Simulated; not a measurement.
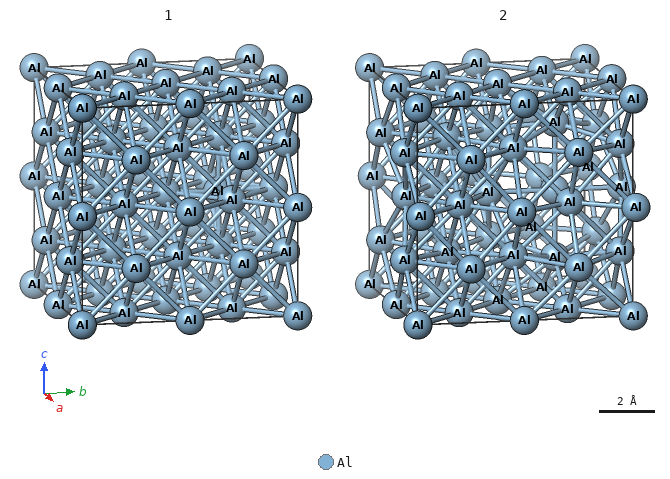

Two geometries of a defect cell of composition Al, drawn at one scale. One is the start of a relaxation, the other its converged end. A ball-and-stick model of the cell of the calculation (origin shifted), seen slightly off an axis.

The calculation used DFT LDA, scalar-relativistic, plane waves, PAW. Set-up: plane-wave cutoff 420 eV; k-point mesh 2 × 2 × 2; occupations gaussian; smearing width 0.1 eV; no spin polarisation; atoms relaxed in a fixed cell; force threshold 0.03 eV/Å; at most 60 steps.

**Which of the two is the end point?**

Structure 2 is the relaxed one. It is an interstitial Al in fcc Al. The run was meant to prepare an end point of a later path (interstitial hop) calculation, from a guessed geometry; whether the relaxed structure still is that end point isn't judged here. After 4 geometry steps the energy has fallen by 7.922 eV per cell of the calculation. Largest force component: 8.8 eV/Å at the start, 0.012 eV/Å at the end. The largest moves, 0.49 Å, are those of Al atoms. The cell doesn't change. Near-neighbour distances that change, for instance: Al–Al 2.864 → 3.548 Å, Al–Al 1.953 → 2.508 Å, Al–Al 2.087 → 2.508 Å, Al–Al 2.864 → 2.644 Å. Bond angles that change, for instance: Al–Al–Al 175.1° → 179.8°, Al–Al–Al 93.9° → 90.0°, Al–Al–Al 86.2° → 90.0°. The run took 19 s on 2 threads of Intel(R) Xeon(R) Platinum 8488C (Sapphire Rapids), with other jobs on the host, peak memory 0.96 GiB.

Limits of the set-up: the k-point mesh may be coarse for a cell with partly filled bands; the periodic images lie only 8.1 Å apart, so the values are limited by the cell's size.
